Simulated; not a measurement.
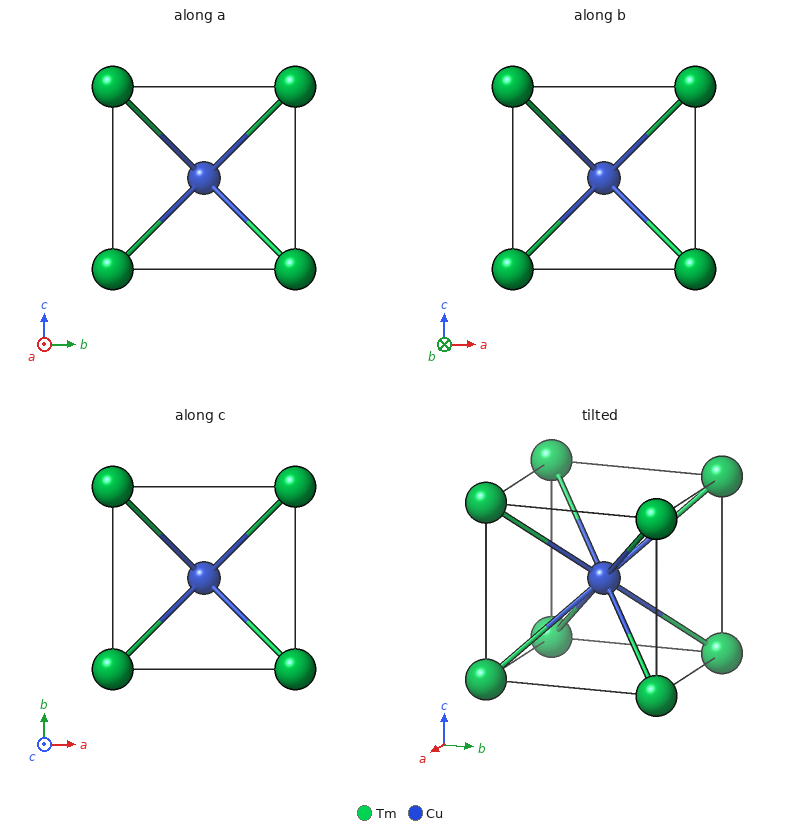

View along the a axis, along the b axis, along the c axis and slightly off an axis, drawn as a ball-and-stick model. The outline marks the conventional unit cell.

Lattice parameters: a = 3.412 Å, b = 3.412 Å, c = 3.412 Å, α = 90.00°, β = 90.00°, γ = 90.00°. Put a along x and b in the xy plane.

### Convert the drawing into a POSCAR file.

```
Tm Cu
1.0
     3.412    0.000    0.000
     0.000    3.412    0.000
     0.000    0.000    3.412
Tm Cu
1 1
Direct
  0.0000 0.0000 0.0000
  0.5000 0.5000 0.5000
```

It goes back to a random cell made by a generator, so it need not be a real form of the compound. This is the structure after a relaxation with the program, DFT PBE, scalar-relativistic, plane waves, PAW; 4f electrons in the core of a trivalent norm-conserving potential.

Cost: the PBE cell relaxation behind this (2 atoms in its input) needed 2.1 min of wall time on one thread of Intel Xeon at 2.5 GHz (Skylake/Cascade Lake), with a peak memory of 0.51 GiB. The host was shared, and the program was a development build.
